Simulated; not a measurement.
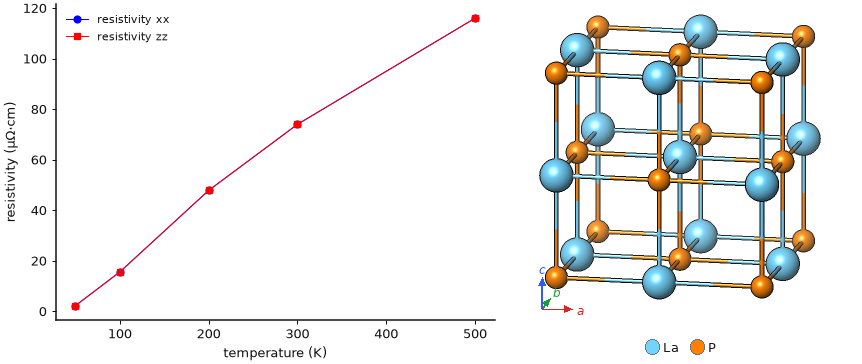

Plotted: resistivity xx and resistivity zz against temperature for LaP, space group Fm-3m (No. 225) (cell built by us, not taken from a database). The conventional cell is drawn beside the plot.

Cell as given: a = 4.228 Å, b = 4.228 Å, c = 4.228 Å, α = 60.00°, β = 60.00°, γ = 60.00°; 2 atoms.

Calculation: plane-wave density functional theory, PAW datasets, Methfessel-Paxton smearing 0.2 eV: resistivity and Hall coefficient from the Boltzmann equation with scattering by harmonic phonons alone, displaced supercell. Level: PBEsol, no spin polarisation.

- PAW set: soft_2
- wave cutoff: 420 eV
- k mesh: 10×10×10
- supercell: (2, 2, 2)
- fine mesh: 20×20×20

Q: Read off the course of the resistivity xx.

A: It rises from 2 μΩ·cm at temperature 50 K to 116 μΩ·cm at 500 K.

Q: How does the resistivity zz vary with temperature?

A: It rises from 2 μΩ·cm at temperature 50 K to 116 μΩ·cm at 500 K.

Q: What does the calculation give for the transport lambda xx?

A: 0.078.

Note: no spin-orbit coupling, which matters for these elements; not converged in the fine mesh; small supercell, couplings not converged in it.

The PBEsol phonon run behind this took 13 s of wall time on 8 threads of AMD EPYC 9R45 (Zen 5), with a peak memory of 2.3 GiB. Command: `dft run input.yaml --threads 8 --pin off --max-ram 15360MiB --backend cpu --events-out ev --progress --plain --runs-dir out`. The host was shared, so the time is rough. The program was a development build.
